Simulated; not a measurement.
System: C.

Computed with an electronic-structure code: a formula put on the sites of a structure type, uncorrected energy per atom over the elements' standard states (H N O F Cl as gases), plane-wave PAW DFT, cell and atoms relaxed at 0 K and 0 GPa, spin start parallel or as listed, metals to 4 meV/atom. Level: r2SCAN, no spin polarisation.

| setting | value |
| --- | --- |
| wave cutoff | 500 eV |

The names give the starting types; a cell can relax into another structure.

What does the calculation give for the energy above the element's standard state of each starting structure type? The cases: alpha-mercury type; indium (bct); simple cubic; fcc; hcp; bcc; grey arsenic (A7).

The same space group, volume and energy are reached by alpha-mercury type and simple cubic (No. 221). The lowest is grey arsenic (A7); the next, indium (bct), is 2.763 eV/atom higher. In rising order: grey arsenic (A7) (0.000), indium (bct) (2.763), alpha-mercury type (2.917), simple cubic (2.917), hcp (4.176), bcc (4.622), fcc (4.829), in eV/atom. The volume per atom, in Å³, is 5.61 for alpha-mercury type, 8.90 for indium (bct), 5.61 for simple cubic, 7.44 for fcc, 8.38 for hcp, 6.80 for bcc and 9.20 for grey arsenic (A7). The final space group number is 221 for alpha-mercury type, 139 for indium (bct), 221 for simple cubic, 225 for fcc, 194 for hcp, 229 for bcc and 166 for grey arsenic (A7).

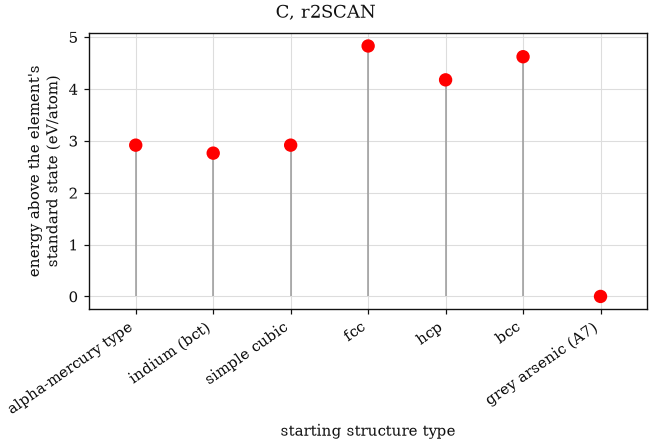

Note: a crossing between the sampled k points may be missed; weakly bound, no dispersion correction.

Time and hardware: 7 timed runs behind this (r2SCAN cell relaxation) took 10 s to 2.7 min of wall time each (median 16 s), on one thread (processor not recorded). The program was a development build.
